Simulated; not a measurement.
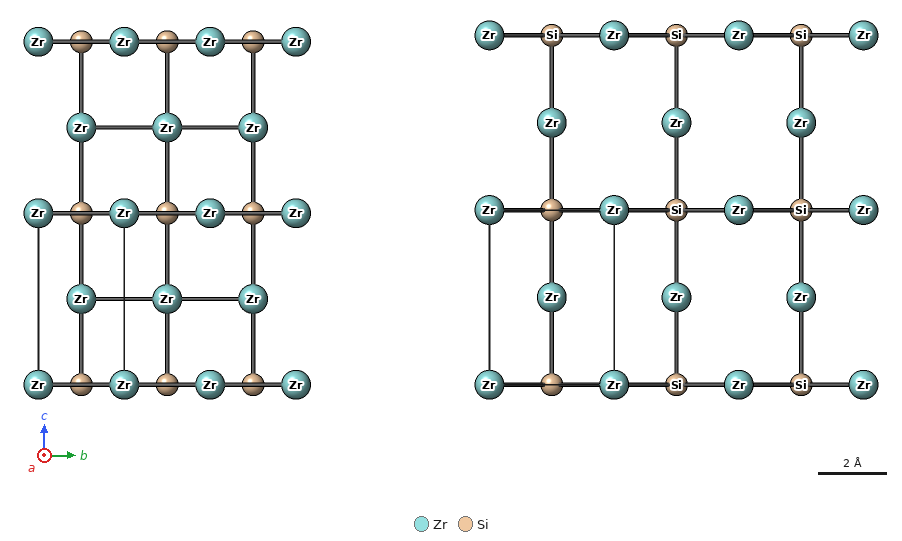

Two geometries of crystalline Zr2Si (a generated structure, set up in P4/mmm) (coarse preliminary run), drawn at one scale. One is the start of a relaxation, the other its converged end. A ball-and-stick model of the cell of the calculation, repeated 1 × 3 × 2 with one cell outlined, seen along the a axis.

Theory: DFT PBE, scalar-relativistic, plane waves, PAW. (plane-wave cutoff 420 eV; k-point mesh 6 × 6 × 4; occupations gaussian; smearing width 0.1 eV; no spin polarisation; cell and atoms relaxed; force threshold 0.04 eV/Å; at most 70 steps)

Question: Which of the two is the end point?

Answer: The right one is the relaxed one. The energy falls by 27.388 eV per cell of the calculation in 11 accepted moves (13 points after the start). All forces vanish by symmetry, so only the cell relaxes. Pressure: 326.90 GPa at the start and −0.19 GPa at the end. The SCF was repeated twice at an unchanged geometry on a basis and grid sized afresh for the cell, which shifted the energy by 0.661 eV per cell of the calculation at most. The atoms keep their places relative to the cell (all moves are under 0.005 Å). The drawn cell changes as follows: a = b 2.529 → 3.672 Å (+45.2 %), c 5.050 → 5.144 Å (+1.9 %); the volume changes by +114.9 %. Near-neighbour distances that change, for instance: Zr–Zr 2.529 → 3.672 Å, Si–Si 2.529 → 3.672 Å, Si–Zr 1.788 → 2.597 Å, Zr–Zr 3.094 → 3.655 Å. The space group stays P4/mmm (No. 123). The run took 17 s on 1 thread of Intel(R) Xeon(R) Platinum 8488C (Sapphire Rapids), with other jobs on the host, peak memory 0.48 GiB.

Limits of the set-up: the k-point mesh may be coarse for a cell with partly filled bands.
